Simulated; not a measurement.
**Ni: geometry relaxation (part 1 of 2)**

The run: geometry relaxation of Ni (2 atoms in the cell). Method and program: DFT, PBE, PAW with the program's default frozen-core files, scalar-relativistic, spin-polarised.

The structure was built on a prototype by a generator; it need not be a known phase. Its volume is 0.62 times that of the source entry. It belongs to a series of runs on one base structure; here: beta_tin relaxed under pressure, PAW files. Figures and captions count atoms from 1; the log counts them from 0 in places.

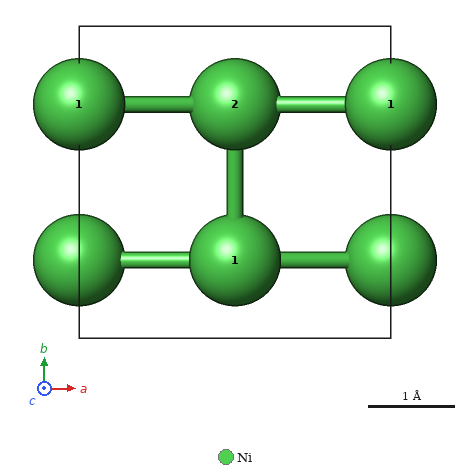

Fig. 1: The structure as given in the input (ball-and-stick view of the cell 2 times as large as that of the calculation, set on its symmetry axes, along the c axis; atoms are numbered from 1 in the order of the input). Near neighbours in the crystal (not all of them lie inside the picture): Ni has 6 Ni at 1.90 to 2.01 Å.

### Input file
```yaml
crystal:
  lattice:
    - [-1.8279402806, 1.8279402806, 1.0053671543]
    - [1.8279402806, -1.8279402806, 1.0053671543]
    - [1.8279402806, 1.8279402806, -1.0053671543]
  atoms:
    - { symbol: Ni, position: [-0.375, -0.125, -0.25], spin: 1.0 }
    - { symbol: Ni, position: [0.375, 0.125, 0.25], spin: 1.0 }
magnetization:
  spin_polarized: true
kpoints:
  mp_grid: { grid: [21, 21, 21] }
scf:
  occupations: { method: fermi_dirac, width: 0.1 }
hamiltonian:
  xc: pbe
  pseudopotentials: { kind: paw }
output:
  forces: true
  stress: true
  eigenvalues: true
  write_density: true
  write_potential: true
  elf: true
  volumetric_format: npy
relax:
  f_tol: 0.005
  max_steps: 40
  cell: { p_target: 320.0, stress_tol: 0.16 }
```

Run on 2 threads of Intel Xeon (Granite Rapids), 64 GiB of memory available, shared host.

Run as:
```bash
dft run input.yaml --threads 2 --pin off --max-ram 7168MiB --backend cpu --events-out ev --progress --plain --runs-dir out
```

### Log
```
Engine: dft, x86_64-unknown-linux-gnu
Pseudopotentials: kind: paw
Pseudopotential: Ni, paw, valence charge 18, recommended cutoff 420 eV (normal), Ni.paw
Functional definition: PBE
  parameter kappa = 0.804
  parameter beta = 0.06672455060314922
  exchange = pbe_x(kappa = kappa, mu = beta*pi^2/3)
  correlation = pbe_c(beta = beta)
Crystal: 2 atoms, lattice volume = 13.437 Å³
Basis set: ecut = 420 eV, 263 PW (Γ), exchange–correlation on 40×40×40 points (8 copies of the dense FFT grid, shifted against one another)
Bands: 23, of which v1, the nominal top of the filled ones, is band 18 counted from 1 (17 counted from 0)
Symmetry: 16 space group operations
Space group: I41/amd (ITA 141), of the structure as read, at distance tolerance 2.4e-5 Å
Magnetic group: BNS 141.551 (UNI 1211), of the structure as read, at distance tolerance 2.4e-5 Å
k-points: 726 of 9261
Non-local potential: Ni, projectors of the file, l = 0: 3, l = 1: 2, l = 2: 3, l = 3: 1
PAW form: soft (Blöchl's): semilocal exchange-correlation on the pseudo side does not see the compensation charge
PAW one-centre angular grid: Ni, 590 points (default); XC on 64 Gauss nodes
Initial density: superposition of atomic densities (chi_scale 0.1, normalization cell)
Starting moments: Σ|m| = 2 μB on 2 of 2 sites
Initial wavefunctions: pseudopotential atomic-orbital guess
Functional: x = pbe(κ = 0.804, μ = 0.2195149727645171), c = pbe(β = 0.06672455060314922)
SCF iter   1: F=—  HF=-11660.369476 eV  |F-HF|=—  |Δ(HF+E_count)|=         —  Δρ=1.03e-1 (↑1.03e-1 ↓5.94e-2)  dr2=1.68e0  dr2_m=1.35e-1  M=1.419 μB ∫|m|=1.431 μB  β_m=0.30  ethr=3.10e-3  ⟨swp⟩=5.2  Hψ=128609  notcnv=0
Mixer restart at iter 1: flushing history
preconditioner: auto → none  [metal: Δε(μ)=0.002 eV  Ē_g=13.976 eV  σ=0.100 eV  W_gap=0.00  n_scr=4 (ndim 8)  ℏωp=45.3 eV  f_vac=0.000  D(μ)=2.10/eV (n_scr^D=36)  sad-step TF]
SCF iter   2: F=—  HF=-11663.524267 eV  |F-HF|=—  |Δ(HF+E_count)|=    3.15e0  Δρ=4.43e-2 (↑3.71e-2 ↓4.43e-2)  dr2=3.38e-2  dr2_m=1.63e-1  M=1.272 μB ∫|m|=1.287 μB  β_m=0.33  ethr=3.10e-3  ⟨swp⟩=2.1  Hψ=51312  notcnv=0  defer=61
SCF iter   3: F=—  HF=-11662.573335 eV  |F-HF|=—  |Δ(HF+E_count)|=         —  Δρ=1.77e-1 (↑1.77e-1 ↓1.20e-1)  dr2=3.53e-1  dr2_m=2.68e0  M=0.130 μB ∫|m|=0.148 μB  β_m=1.00  ethr=9.40e-5  ⟨swp⟩=2.1  Hψ=60960  notcnv=0  defer=61
Mixer restart at iter 3: flushing history
SCF iter   4: F=—  HF=-11673.002209 eV  |F-HF|=—  |Δ(HF+E_count)|=    1.04e1  Δρ=1.70e-1 (↑1.47e-1 ↓1.70e-1)  dr2=6.73e0  dr2_m=1.80e-2  M=0.037 μB ∫|m|=0.044 μB  β_m=0.33  ethr=1.39e-4  ⟨swp⟩=3.7  Hψ=95075  notcnv=0  defer=61
SCF iter   5: F=—  HF=-11671.334700 eV  |F-HF|=—  |Δ(HF+E_count)|=    1.67e0  Δρ=3.75e-2 (↑3.75e-2 ↓2.02e-2)  dr2=1.66e-1  dr2_m=1.07e-2  M=0.028 μB ∫|m|=0.034 μB  β_m=0.31  ethr=1.39e-4  ⟨swp⟩=4.3  Hψ=117847  notcnv=0  defer=272
SCF iter   6: F=—  HF=-11671.393896 eV  |F-HF|=—  |Δ(HF+E_count)|=   5.92e-2  Δρ=2.13e-2 (↑8.45e-3 ↓2.13e-2)  dr2=6.48e-2  dr2_m=7.27e-3  M=0.021 μB ∫|m|=0.027 μB  β_m=0.61  ethr=1.39e-4  ⟨swp⟩=2.9  Hψ=81288  notcnv=0  defer=133
SCF iter   7: F=—  HF=-11671.640090 eV  |F-HF|=—  |Δ(HF+E_count)|=   2.46e-1  Δρ=4.70e-3 (↑1.41e-3 ↓4.70e-3)  dr2=2.39e-3  dr2_m=4.94e-4  M=0.007 μB ∫|m|=0.009 μB  β_m=0.81  ethr=1.39e-4  ⟨swp⟩=2.2  Hψ=53278  notcnv=0  defer=133
SCF iter   8: F=—  HF=-11671.657689 eV  |F-HF|=—  |Δ(HF+E_count)|=   1.76e-2  Δρ=1.66e-3 (↑5.40e-4 ↓1.66e-3)  dr2=3.47e-4  dr2_m=4.73e-5  M=0.002 μB ∫|m|=0.002 μB  β_m=0.90  ethr=6.63e-6  ⟨swp⟩=2.2  Hψ=49111  notcnv=0  defer=133
SCF iter   9: F=—  HF=-11671.658565 eV  |F-HF|=—  |Δ(HF+E_count)|=   8.76e-4  Δρ=1.43e-4 (↑1.43e-4 ↓6.95e-5)  dr2=1.95e-6  dr2_m=3.21e-7  M=0.000 μB ∫|m|=0.000 μB  β_m=0.87  ethr=9.64e-7  ⟨swp⟩=2.1  Hψ=48660  notcnv=0  defer=133
SCF iter  10: F=—  HF=-11671.658564 eV  |F-HF|=—  |Δ(HF+E_count)|=   1.17e-6  Δρ=8.48e-5 (↑8.48e-5 ↓7.52e-5)  dr2=1.72e-6  dr2_m=3.14e-9  M=0.000 μB ∫|m|=0.000 μB  β_m=0.77  ethr=5.41e-9  ⟨swp⟩=2.3  Hψ=58209  notcnv=0  defer=133
SCF iter  11: F=—  HF=-11671.658565 eV  |F-HF|=—  |Δ(HF+E_count)|=   4.80e-7  Δρ=2.47e-5 (↑2.47e-5 ↓2.29e-5)  dr2=1.52e-7  dr2_m=1.30e-10  M=0.000 μB ∫|m|=0.000 μB  β_m=0.89  ethr=4.78e-9  ⟨swp⟩=2.5  Hψ=47538  notcnv=0  defer=133
SCF iter  12: F=—  HF=-11671.658565 eV  |F-HF|=—  |Δ(HF+E_count)|=   3.06e-7  Δρ=5.34e-6 (↑5.34e-6 ↓4.54e-6)  dr2=6.73e-9  dr2_m=2.29e-11  M=0.000 μB ∫|m|=0.000 μB  β_m=0.93  ethr=4.22e-10  ⟨swp⟩=2.0  Hψ=47416  notcnv=0  defer=133
SCF iter  13: F=-11671.658565 eV  HF=-11671.658565 eV  |F-HF|=3.64e-12  |Δ(HF+E_count)|=   5.02e-9  Δρ=1.03e-7 (↑1.03e-7 ↓9.45e-8)  dr2=9.64e-13  dr2_m=4.45e-14  M=-0.000 μB ∫|m|=0.000 μB  ethr=1.87e-11  ⟨swp⟩=7.5  Hψ=241738  notcnv=0
WARN: the starting moments were not kept: the SCF closed with an absolute magnetisation of 2.8e-7 μB, where they sum to 2 μB in size (2 sites). That is at most 0.1 of that sum. Measured as dr2_m measures the in/out step, that magnetisation stands 8.9e-14 eV from none, at or under the dr2_threshold of 1.0e-7 eV: it is no larger than a step whose dr2_m would equal this threshold. The system may hold no moment; this SCF shows only that its start led to no more than that. To try another start: raise the starting moments (crystal.atoms[].spin, magnetization.per_species, magnetization.initial_magnetization, or on a non-collinear deck that types none of these the spinor_matrix: blocks that start its atoms; where the total moment is fixed, keep their sum and leave initial_magnetization as it is; typed ones take the place of any that the run laid by itself, positive ones on a crystal's lanthanoids without a Hubbard term where scf.initial_density.shell_occupations: [] is typed) or, if the notice of its spin-set hold's release reads "site moments contracting" or "site moments show no strong build", lengthen the hold (scf.mixing.spin_hold: { on: { confirm: 4 } }). Each may lead to a state that holds a moment. A second SCF, from the converged charge density, with the starting moments and any scf.initial_density.shell_occupations laid on it anew, would have followed, and was not run: the deck does not ask for one (magnetization.retry_lost_moments is false, the default). To let it run, set magnetization.retry_lost_moments: true and run the deck again, where that key's refused combinations let it; where memory then withholds it, that run's warning says so.
SCF 1 converged in 13 iterations: F = -11671.658565 eV  dr2 = 9.64e-13
  greatest PAW one-centre occupation: 1.003 electrons in one spin orbital (limit 2), on the Ni atom at site 1 (counted from 0), in its partial waves of l = 1
relax step   1: F+E_penalty+E_count = -11671.65856508 eV  Δ(F+E_penalty+E_count) = +0.000e0 eV  max|allowed force component| = 0.000e0 eV/Å  Δτ_max = 0.0000 Å  P = +365.038 GPa  Ω = 13.437 Å³  (13 SCF iters, accepted)
Crystal: 2 atoms, lattice volume = 13.922 Å³
Initial density: handed on by an earlier stage of this run
Starting moments: Σ|m| = 2 μB on 2 of 2 sites; this step starts from the density that it was given
Initial wavefunctions: those handed on with the density
iter 1 solved again at ethr=5.44e-6 eV; its pass at ethr=3.10e-3 eV (dr2=1.96e-3 eV) is discarded
SCF iter   1: F=—  HF=-11672.693955 eV  |F-HF|=—  |Δ(HF+E_count)|=         —  Δρ=5.80e-3 (↑4.00e-3 ↓5.80e-3)  dr2=1.94e-3  dr2_m=1.85e-3  M=-0.009 μB ∫|m|=0.009 μB  β_m=0.30  ethr=5.44e-6  ⟨swp⟩=2.0  Hψ=191264  notcnv=0
preconditioner: auto → none  [metal: Δε(μ)=0.001 eV  Ē_g=14.634 eV  σ=0.100 eV  W_gap=0.00  n_scr=4 (ndim 8)  ℏωp=44.5 eV  f_vac=0.000  D(μ)=1.88/eV (n_scr^D=36)]
SCF iter   2: F=—  HF=-11672.694172 eV  |F-HF|=—  |Δ(HF+E_count)|=   2.17e-4  Δρ=3.10e-3 (↑3.10e-3 ↓2.56e-3)  dr2=9.10e-5  dr2_m=9.57e-4  M=-0.007 μB ∫|m|=0.007 μB  β_m=0.37  ethr=5.38e-6  ⟨swp⟩=2.1  Hψ=52049  notcnv=0
SCF iter   3: F=—  HF=-11672.688586 eV  |F-HF|=—  |Δ(HF+E_count)|=         —  Δρ=2.82e-3 (↑2.82e-3 ↓1.33e-3)  dr2=7.50e-4  dr2_m=3.29e-4  M=-0.005 μB ∫|m|=0.005 μB  β_m=0.37  ethr=2.53e-7  ⟨swp⟩=2.0  Hψ=58074  notcnv=0
Mixer restart at iter 3: flushing history
SCF iter   4: F=—  HF=-11672.691689 eV  |F-HF|=—  |Δ(HF+E_count)|=   3.10e-3  Δρ=2.10e-3 (↑1.24e-3 ↓2.10e-3)  dr2=3.90e-4  dr2_m=1.57e-4  M=-0.004 μB ∫|m|=0.004 μB  β_m=0.33  ethr=2.53e-7  ⟨swp⟩=2.3  Hψ=61088  notcnv=0
SCF iter   5: F=—  HF=-11672.692624 eV  |F-HF|=—  |Δ(HF+E_count)|=   9.34e-4  Δρ=1.17e-3 (↑8.51e-4 ↓1.17e-3)  dr2=3.45e-5  dr2_m=1.08e-4  M=-0.003 μB ∫|m|=0.003 μB  β_m=0.24  ethr=2.53e-7  ⟨swp⟩=2.0  Hψ=56274  notcnv=0
SCF iter   6: F=—  HF=-11672.693820 eV  |F-HF|=—  |Δ(HF+E_count)|=   1.20e-3  Δρ=8.79e-4 (↑5.88e-4 ↓8.79e-4)  dr2=2.39e-5  dr2_m=5.56e-5  M=-0.002 μB ∫|m|=0.002 μB  β_m=0.50  ethr=9.57e-8  ⟨swp⟩=2.3  Hψ=50817  notcnv=0
SCF iter   7: F=—  HF=-11672.695068 eV  |F-HF|=—  |Δ(HF+E_count)|=   1.25e-3  Δρ=1.70e-4 (↑1.52e-4 ↓1.70e-4)  dr2=1.28e-7  dr2_m=3.16e-6  M=-0.001 μB ∫|m|=0.001 μB  β_m=0.78  ethr=6.63e-8  ⟨swp⟩=2.1  Hψ=60151  notcnv=0
SCF iter   8: F=—  HF=-11672.695141 eV  |F-HF|=—  |Δ(HF+E_count)|=   7.26e-5  Δρ=1.35e-5 (↑1.35e-5 ↓5.13e-6)  dr2=5.98e-9  dr2_m=9.96e-9  M=-0.000 μB ∫|m|=0.000 μB  β_m=0.89  ethr=3.56e-10  ⟨swp⟩=3.1  Hψ=77027  notcnv=0
iter 9 did not close the SCF: its close was put off until two iterations running show no level that it waits for move by more than its bar (scf_convergence_deferred on its scf_iter line)
SCF iter   9: F=-11672.695141 eV  HF=-11672.695141 eV  |F-HF|=6.73e-9  |Δ(HF+E_count)|=  4.53e-10  Δρ=5.56e-6 (↑5.56e-6 ↓5.54e-6)  dr2=8.74e-9  dr2_m=1.54e-11  M=-0.000 μB ∫|m|=0.000 μB  β_m=0.92  ethr=1.66e-11  ⟨swp⟩=5.9  Hψ=212711  notcnv=0
SCF iter  10: F=-11672.695141 eV  HF=-11672.695141 eV  |F-HF|=1.64e-10  |Δ(HF+E_count)|=   1.83e-9  Δρ=9.70e-7 (↑9.70e-7 ↓7.78e-7)  dr2=2.21e-10  dr2_m=1.34e-12  M=-0.000 μB ∫|m|=0.000 μB  ethr=1.66e-11  ⟨swp⟩=5.6  Hψ=195891  notcnv=0
the starting moments were not kept: the SCF closed with an absolute magnetisation of 1.6e-6 μB, where they sum to 2 μB in size (2 sites). That is at most 0.1 of that sum. Measured as dr2_m measures the in/out step, that magnetisation stands 3.6e-12 eV from none, at or under the dr2_threshold of 2.0e-7 eV: it is no larger than a step whose dr2_m would equal this threshold.
SCF 2 converged in 10 iterations: F = -11672.695141 eV  dr2 = 2.21e-10
  greatest PAW one-centre occupation: 1.002 electrons in one spin orbital (limit 2), on the Ni atom at site 1 (counted from 0), in its partial waves of l = 1
relax step   2: F+E_penalty+E_count = -11672.69514056 eV  Δ(F+E_penalty+E_count) = -1.037e0 eV  max|allowed force component| = 1.388e-17 eV/Å  Δτ_max = 0.0000 Å  P = +315.172 GPa  Ω = 13.922 Å³  energy of the carried Pulay correction = -1.507e-3 eV  (10 SCF iters, dr2 threshold 2.00e-7 eV, accepted)
Crystal: 2 atoms, lattice volume = 13.877 Å³
iter 1 solved again at ethr=4.54e-7 eV; its pass at ethr=3.10e-3 eV (dr2=1.63e-4 eV) is discarded
SCF iter   1: F=—  HF=-11672.606854 eV  |F-HF|=—  |Δ(HF+E_count)|=         —  Δρ=9.60e-4 (↑9.60e-4 ↓5.55e-4)  dr2=1.37e-4  dr2_m=2.03e-5  M=0.001 μB ∫|m|=0.001 μB  β_m=0.65  ethr=4.54e-7  ⟨swp⟩=2.0  Hψ=158428  notcnv=0
preconditioner: auto → none  [metal: Δε(μ)=0.002 eV  Ē_g=14.660 eV  σ=0.100 eV  W_gap=0.01  n_scr=0 (ndim 8)  ℏωp=44.6 eV  f_vac=0.000  D(μ)=1.88/eV (n_scr^D=36)]
SCF iter   2: F=—  HF=-11672.607334 eV  |F-HF|=—  |Δ(HF+E_count)|=   4.79e-4  Δρ=1.19e-3 (↑1.01e-3 ↓1.19e-3)  dr2=3.17e-4  dr2_m=3.73e-6  M=0.000 μB ∫|m|=0.000 μB  β_m=0.25  ethr=3.81e-7  ⟨swp⟩=2.5  Hψ=60079  notcnv=0
SCF iter   3: F=—  HF=-11672.607151 eV  |F-HF|=—  |Δ(HF+E_count)|=   1.83e-4  Δρ=3.93e-4 (↑2.82e-4 ↓3.93e-4)  dr2=1.54e-5  dr2_m=5.74e-6  M=0.001 μB ∫|m|=0.001 μB  β_m=0.56  ethr=3.81e-7  ⟨swp⟩=2.0  Hψ=46748  notcnv=0
SCF iter   4: F=—  HF=-11672.607367 eV  |F-HF|=—  |Δ(HF+E_count)|=   2.16e-4  Δρ=2.49e-4 (↑1.67e-4 ↓2.49e-4)  dr2=1.20e-5  dr2_m=4.92e-7  M=0.000 μB ∫|m|=0.000 μB  β_m=0.78  ethr=4.29e-8  ⟨swp⟩=2.1  Hψ=55500  notcnv=0
SCF iter   5: F=—  HF=-11672.607451 eV  |F-HF|=—  |Δ(HF+E_count)|=   8.40e-5  Δρ=6.82e-5 (↑6.47e-5 ↓6.82e-5)  dr2=1.22e-6  dr2_m=4.52e-10  M=0.000 μB ∫|m|=0.000 μB  β_m=0.82  ethr=3.32e-8  ⟨swp⟩=2.5  Hψ=55635  notcnv=0
SCF iter   6: F=—  HF=-11672.607454 eV  |F-HF|=—  |Δ(HF+E_count)|=   3.63e-6  Δρ=1.85e-5 (↑1.85e-5 ↓1.73e-5)  dr2=9.12e-8  dr2_m=1.23e-10  M=-0.000 μB ∫|m|=0.000 μB  β_m=0.91  ethr=3.39e-9  ⟨swp⟩=2.3  Hψ=51063  notcnv=0
SCF iter   7: F=-11672.607454 eV  HF=-11672.607454 eV  |F-HF|=6.59e-9  |Δ(HF+E_count)|=   3.28e-7  Δρ=5.75e-6 (↑5.75e-6 ↓5.39e-6)  dr2=9.15e-9  dr2_m=6.89e-12  M=-0.000 μB ∫|m|=0.000 μB  ethr=2.53e-10  ⟨swp⟩=6.5  Hψ=237547  notcnv=0
the starting moments were not kept: the SCF closed with an absolute magnetisation of 2.8e-6 μB, where they sum to 2 μB in size (2 sites). That is at most 0.1 of that sum. Measured as dr2_m measures the in/out step, that magnetisation stands 1.2e-11 eV from none, at or under the dr2_threshold of 2.0e-7 eV: it is no larger than a step whose dr2_m would equal this threshold.
SCF 3 converged in 7 iterations: F = -11672.607454 eV  dr2 = 9.15e-9
relax step   3: F+E_penalty+E_count = -11672.60745448 eV  Δ(F+E_penalty+E_count) = +8.769e-2 eV  max|allowed force component| = 5.551e-17 eV/Å  Δτ_max = 0.0000 Å  P = +319.411 GPa  Ω = 13.877 Å³  energy of the carried Pulay correction = -1.378e-3 eV  (7 SCF iters, dr2 threshold 2.00e-7 eV, accepted)
Crystal: 2 atoms, lattice volume = 13.870 Å³
iter 1 solved again at ethr=1.29e-8 eV; its pass at ethr=3.10e-3 eV (dr2=4.65e-6 eV) is discarded
```

Run time: the run behind this (2 atoms in its input) took 58 s on 2 threads of Intel Xeon 6975P-C (Granite Rapids). The machine was shared, and the program was a development build.
